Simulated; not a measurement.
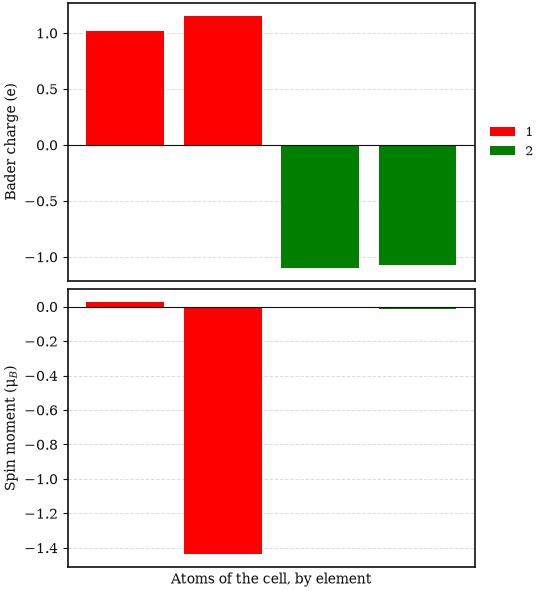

Bader charges of the atoms (positive: electrons lost), with their spin moments below.

The material is CoO, space group P1 (No. 1), 4 atoms in the cell, a cell with substituted atoms.

DFT with r2SCAN, PAW plane waves, spin-polarised, 6×7×4 k mesh.

> Which number is which element?

1 is Co; 2 is O. The Bader charges are Co from +1.02 to +1.15 e and O −1.09 e.

The structure was built from a prototype or by substitution, so it need not be a known phase. Some starting moments didn't survive the run. The cell is at 6 GPa in this functional.

The run behind this (4 atoms in its input) needed 2.4 min (wall time) on one thread (processor not recorded). The program was a development build.
